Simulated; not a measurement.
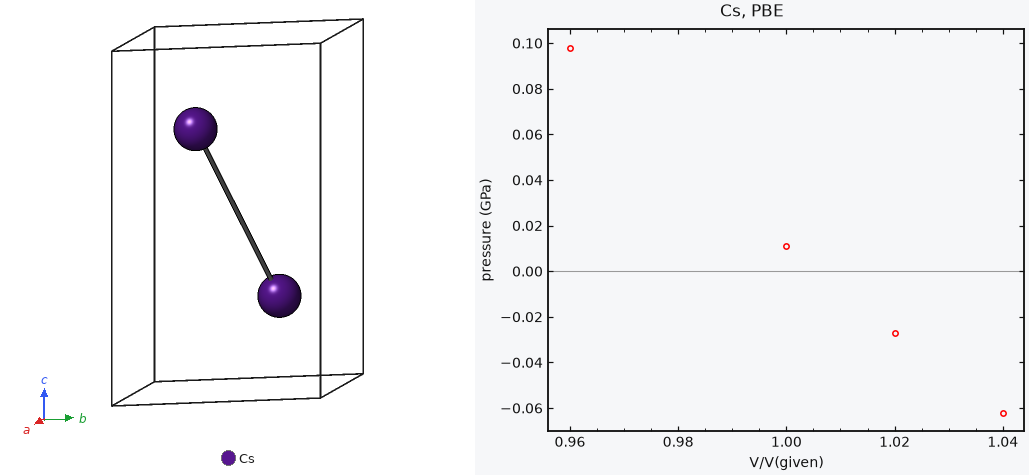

The plot gives the computed pressure against V/V(given) for Cs, space group P6_3/mmc (No. 194). The conventional cell is drawn beside the plot.

Cell as given: a = 5.504 Å, b = 5.504 Å, c = 8.908 Å, α = 90.00°, β = 90.00°, γ = 120.00°; 2 atoms.

Method: periodic Kohn-Sham DFT of a crystal at fixed atoms, scaled to the stated factor times the given cell; pressure positive in compression. Level: PBE.

```tsv
setting	value
method	frozen-core PAW
relativity	scalar
k mesh	12×12×6
occupations	Fermi–Dirac
smearing width	0.05 eV
wave cutoff	420 eV
PAW set	soft_2
```

V(given) is 116.85 Å³/atom.

The point at V/V(given) 0.98 is left out of the plot. What does the calculation give there?

| V/V(given) | pressure (GPa) |
| --- | --- |
| 0.98 | 0.053 |

Note: field gradient without spin-orbit coupling on heavy atoms; no gap: field gradients move with the k mesh; no spin-orbit coupling on heavy atoms; the atomic fractions, and in a volume scan the shape, are frozen while scaling, which makes layered, chain and framework solids too stiff.

Run times: 5 timed runs behind this (inputs of 2 atoms) took 9 to 20 s of wall time each (median 9.6 s), on one thread (processor not recorded). Launch command: `dft run input.yaml --threads 1 --pin off --max-ram 2048MiB --backend cpu --events-out ev --progress --plain --runs-dir out`. The program was a development build.
